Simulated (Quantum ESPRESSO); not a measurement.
**Single-point calculation of GaAs (part 1 of 2)**

The run: single-point calculation of GaAs (Fm-3m, 2 atoms in the cell). Method and program: Kohn-Sham DFT of a periodic cell, PBE, SSSP 1.3 efficiency PBE, no spin polarisation (Quantum ESPRESSO 7.5).

The structure was built on a prototype by a generator; it need not be a known phase. The volume is scaled by 0.98.

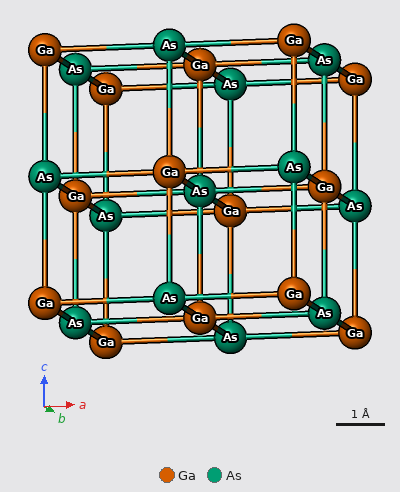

Fig. 1: The structure as given in the input (ball-and-stick view of the cell 4 times as large as that of the calculation, set on its symmetry axes, seen at an oblique angle). Near neighbours in the crystal (not all of them lie inside the picture): Ga has 6 As at 2.68 Å; As has 6 Ga at 2.68 Å.

**Key numbers**

```json
{"quantity": "outcome", "value": "converged"}
{"quantity": "space group (tolerance 0.01 Å)", "value": "Fm-3m (225)"}
{"quantity": "electrons treated", "value": "18"}
{"quantity": "free energy", "value": "−4029.0569 eV"}
{"quantity": "Fermi energy", "value": "8.703 eV"}
{"quantity": "gap on the k-point mesh", "value": "none (metallic)"}
{"quantity": "pressure", "value": "1.47 GPa"}
{"quantity": "largest force (length of the vector)", "value": "under 0.001 eV/Å"}
{"quantity": "hardware", "value": "1 thread of Arm Neoverse V1, 24 GiB of memory available, shared host"}
{"quantity": "wall time", "value": "58 s"}
{"quantity": "peak memory", "value": "0.27 GiB"}
```

**The input**
```
&CONTROL
  calculation = 'scf'
  prefix = 'pwscf'
  outdir = './tmp'
  pseudo_dir = './pseudo'
  tprnfor = .true.
  tstress = .true.
  disk_io = 'nowf'
/
&SYSTEM
  ibrav = 0
  nat = 2
  ntyp = 2
  ecutwfc = 70
  ecutrho = 560
  nbnd = 15
  occupations = 'smearing'
  smearing = 'fd'
  degauss = 0.00367493
/
&ELECTRONS
  conv_thr = 4d-10
  electron_maxstep = 120
  mixing_beta = 0.5
/
ATOMIC_SPECIES
Ga    69.7230 Ga.pbe-dn-kjpaw_psl.1.0.0.UPF
As    74.9216 As.pbe-n-rrkjus_psl.0.2.UPF
CELL_PARAMETERS angstrom
   0.0000000000    2.6777962333    2.6777962333
   2.6777962333    0.0000000000    2.6777962333
   2.6777962333    2.6777962333    0.0000000000
ATOMIC_POSITIONS crystal
Ga     0.0000000000    0.0000000000    0.0000000000
As     0.5000000000    0.5000000000    0.5000000000
K_POINTS automatic
9 9 9 0 0 0
```

Launch command:
```bash
OMP_NUM_THREADS=1 pw.x -in pw.in > pw.out
```

**Output**
```
This program is part of the open-source Quantum ESPRESSO suite
     for quantum simulation of materials; please cite
         "P. Giannozzi et al., J. Phys.:Condens. Matter 21 395502 (2009);
         "P. Giannozzi et al., J. Phys.:Condens. Matter 29 465901 (2017);
         "P. Giannozzi et al., J. Chem. Phys. 152 154105 (2020);
          URL
     in publications or presentations arising from this work. More details at

     file Ga.pbe-dn-kjpaw_psl.1.0.0.UPF: wavefunction(s)  4S renormalized
     Message from routine setup:
     using ibrav=0 with symmetry is DISCOURAGED, use correct ibrav instead

     G-vector sticks info
     --------------------
     sticks:   dense  smooth     PW     G-vecs:    dense   smooth      PW
     Sum        1969     979    301                58071    20395    3383

     Using Slab Decomposition

     bravais-lattice index     =            0
     lattice parameter (alat)  =       7.1563  a.u.
     unit-cell volume          =     259.1548 (a.u.)^3
     number of atoms/cell      =            2
     number of atomic types    =            2
     number of electrons       =        18.00
     number of Kohn-Sham states=           15
     kinetic-energy cutoff     =      70.0000  Ry
     charge density cutoff     =     560.0000  Ry
     scf convergence threshold =      4.0E-10
     mixing beta               =       0.5000
     number of iterations used =            8  plain     mixing
     Exchange-correlation= PBE
                           (   1   4   3   4   0   0   0)

     celldm(1)=   7.156347  celldm(2)=   0.000000  celldm(3)=   0.000000
     celldm(4)=   0.000000  celldm(5)=   0.000000  celldm(6)=   0.000000

     crystal axes: (cart. coord. in units of alat)
               a(1) = (   0.000000   0.707107   0.707107 )
               a(2) = (   0.707107   0.000000   0.707107 )
               a(3) = (   0.707107   0.707107   0.000000 )

     reciprocal axes: (cart. coord. in units 2 pi/alat)
               b(1) = ( -0.707107  0.707107  0.707107 )
               b(2) = (  0.707107 -0.707107  0.707107 )
               b(3) = (  0.707107  0.707107 -0.707107 )

     PseudoPot. # 1 for Ga read from file:
     Ga.pbe-dn-kjpaw_psl.1.0.0.UPF
     Pseudo is Projector augmented-wave + core cor, Zval = 13.0
     Generated using "atomic" code by A. Dal Corso  v.5.1
     Shape of augmentation charge: PSQ
     Using radial grid of 1205 points,  6 beta functions with:
                l(1) =   0
                l(2) =   0
                l(3) =   1
                l(4) =   1
                l(5) =   2
                l(6) =   2
     Q(r) pseudized with 0 coefficients

     PseudoPot. # 2 for As read from file:
     As.pbe-n-rrkjus_psl.0.2.UPF
     Pseudo is Ultrasoft + core correction, Zval =  5.0
     Generated using "atomic" code by A. Dal Corso  v.5.0.99 svn rev. 10869
     Using radial grid of 1209 points,  4 beta functions with:
                l(1) =   0
                l(2) =   0
                l(3) =   1
                l(4) =   1
     Q(r) pseudized with 0 coefficients

     atomic species   valence    mass     pseudopotential
     Ga               13.00    69.72300     Ga( 1.00)
     As                5.00    74.92160     As( 1.00)

     48 Sym. Ops., with inversion, found

   Cartesian axes

     site n.     atom                  positions (alat units)
         1        Ga     tau(   1) = (   0.0000000   0.0000000   0.0000000  )
         2        As     tau(   2) = (   0.7071068   0.7071068   0.7071068  )

     number of k points=    35  Fermi-Dirac smearing, width (Ry)=  0.0037
                       cart. coord. in units 2pi/alat
        k(    1) = (   0.0000000   0.0000000   0.0000000), wk =   0.0027435
        k(    2) = (   0.0785674   0.0785674  -0.0785674), wk =   0.0219479
        k(    3) = (   0.1571348   0.1571348  -0.1571348), wk =   0.0219479
        k(    4) = (   0.2357023   0.2357023  -0.2357023), wk =   0.0219479
        k(    5) = (   0.3142697   0.3142697  -0.3142697), wk =   0.0219479
        k(    6) = (   0.1571348   0.0000000  -0.0000000), wk =   0.0164609
        k(    7) = (   0.2357023   0.0785674  -0.0785674), wk =   0.0658436
        k(    8) = (   0.3142697   0.1571348  -0.1571348), wk =   0.0658436
        k(    9) = (   0.3928371   0.2357023  -0.2357023), wk =   0.0658436
        k(   10) = (  -0.2357023  -0.3928371   0.3928371), wk =   0.0658436
        k(   11) = (  -0.1571348  -0.3142697   0.3142697), wk =   0.0658436
        k(   12) = (  -0.0785674  -0.2357023   0.2357023), wk =   0.0658436
        k(   13) = (  -0.0000000  -0.1571348   0.1571348), wk =   0.0329218
        k(   14) = (   0.3142697   0.0000000  -0.0000000), wk =   0.0164609
        k(   15) = (   0.3928371   0.0785674  -0.0785674), wk =   0.0658436
        k(   16) = (   0.4714045   0.1571348  -0.1571348), wk =   0.0658436
        k(   17) = (  -0.1571348  -0.4714045   0.4714045), wk =   0.0658436
        k(   18) = (  -0.0785674  -0.3928371   0.3928371), wk =   0.0658436
        k(   19) = (  -0.0000000  -0.3142697   0.3142697), wk =   0.0329218
        k(   20) = (   0.4714045   0.0000000  -0.0000000), wk =   0.0164609
        k(   21) = (   0.5499719   0.0785674  -0.0785674), wk =   0.0658436
        k(   22) = (  -0.0785674  -0.5499719   0.5499719), wk =   0.0658436
        k(   23) = (  -0.0000000  -0.4714045   0.4714045), wk =   0.0329218
        k(   24) = (   0.6285394   0.0000000  -0.0000000), wk =   0.0164609
        k(   25) = (  -0.0000000  -0.6285394   0.6285394), wk =   0.0329218
        k(   26) = (   0.3142697   0.1571348  -0.0000000), wk =   0.0658436
        k(   27) = (   0.3928371   0.2357023  -0.0785674), wk =   0.1316872
        k(   28) = (  -0.2357023  -0.3928371   0.5499719), wk =   0.1316872
        k(   29) = (   0.4714045   0.1571348  -0.0000000), wk =   0.0658436
        k(   30) = (  -0.1571348  -0.4714045   0.6285394), wk =   0.1316872
        k(   31) = (  -0.0785674  -0.3928371   0.5499719), wk =   0.1316872
        k(   32) = (  -0.0000000  -0.3142697   0.4714045), wk =   0.0658436
        k(   33) = (  -0.0785674  -0.5499719   0.7071068), wk =   0.0658436
        k(   34) = (  -0.0000000  -0.4714045   0.6285394), wk =   0.0658436
        k(   35) = (  -0.0785674  -0.3928371   0.7071068), wk =   0.0658436

     Dense  grid:    58071 G-vectors     FFT dimensions: (  54,  54,  54)

     Smooth grid:    20395 G-vectors     FFT dimensions: (  40,  40,  40)

     Initial potential from superposition of free atoms

     starting charge      17.9968, renormalised to      18.0000
     Starting wfcs are   13 randomized atomic wfcs +    2 random wfcs

     Self-consistent Calculation

     iteration #  1     ecut=    70.00 Ry     beta= 0.50
     Davidson diagonalization with overlap
     ethr =  1.00E-02,  avg # of iterations =  6.2

     Threshold (ethr) on eigenvalues was too large:
     Diagonalizing with lowered threshold

     Davidson diagonalization with overlap
     ethr =  1.35E-04,  avg # of iterations =  7.6

     total energy              =    -296.12172410 Ry
     estimated scf accuracy    <       0.02541155 Ry

     iteration #  2     ecut=    70.00 Ry     beta= 0.50
     Davidson diagonalization with overlap
     ethr =  1.41E-04,  avg # of iterations =  2.2

     total energy              =    -296.12844139 Ry
     estimated scf accuracy    <       0.00233599 Ry

     iteration #  3     ecut=    70.00 Ry     beta= 0.50
     Davidson diagonalization with overlap
     ethr =  1.30E-05,  avg # of iterations =  7.0

     total energy              =    -296.13000567 Ry
     estimated scf accuracy    <       0.00213244 Ry

     iteration #  4     ecut=    70.00 Ry     beta= 0.50
     Davidson diagonalization with overlap
     ethr =  1.18E-05,  avg # of iterations =  1.1

     total energy              =    -296.13005714 Ry
     estimated scf accuracy    <       0.00140366 Ry

     iteration #  5     ecut=    70.00 Ry     beta= 0.50
     Davidson diagonalization with overlap
     ethr =  7.80E-06,  avg # of iterations =  1.4

     total energy              =    -296.13013151 Ry
     estimated scf accuracy    <       0.00006677 Ry

     iteration #  6     ecut=    70.00 Ry     beta= 0.50
     Davidson diagonalization with overlap
     ethr =  3.71E-07,  avg # of iterations =  6.1

     total energy              =    -296.13021860 Ry
     estimated scf accuracy    <       0.00000180 Ry

     iteration #  7     ecut=    70.00 Ry     beta= 0.50
     Davidson diagonalization with overlap
     ethr =  1.00E-08,  avg # of iterations =  6.2

     total energy              =    -296.13022152 Ry
     estimated scf accuracy    <       0.00000100 Ry

     iteration #  8     ecut=    70.00 Ry     beta= 0.50
     Davidson diagonalization with overlap
     ethr =  5.55E-09,  avg # of iterations =  1.9

     total energy              =    -296.13022136 Ry
     estimated scf accuracy    <       0.00000037 Ry

     iteration #  9     ecut=    70.00 Ry     beta= 0.50
     Davidson diagonalization with overlap
     ethr =  2.05E-09,  avg # of iterations =  3.3

     total energy              =    -296.13022149 Ry
     estimated scf accuracy    <       0.00000002 Ry

     iteration # 10     ecut=    70.00 Ry     beta= 0.50
     Davidson diagonalization with overlap
     ethr =  9.65E-11,  avg # of iterations =  4.9

     total energy              =    -296.13022149 Ry
     estimated scf accuracy    <       0.00000002 Ry

     iteration # 11     ecut=    70.00 Ry     beta= 0.50
     Davidson diagonalization with overlap
     ethr =  8.84E-11,  avg # of iterations =  4.5

     total energy              =    -296.13022150 Ry
     estimated scf accuracy    <          1.3E-09 Ry

     iteration # 12     ecut=    70.00 Ry     beta= 0.50
     Davidson diagonalization with overlap
     ethr =  7.38E-12,  avg # of iterations =  4.5

     total energy              =    -296.13022150 Ry
     estimated scf accuracy    <          3.0E-09 Ry

     iteration # 13     ecut=    70.00 Ry     beta= 0.50
     Davidson diagonalization with overlap
     ethr =  7.38E-12,  avg # of iterations =  1.0

     total energy              =    -296.13022150 Ry
     estimated scf accuracy    <          3.5E-09 Ry

     iteration # 14     ecut=    70.00 Ry     beta= 0.50
     Davidson diagonalization with overlap
     ethr =  7.38E-12,  avg # of iterations =  2.0
```
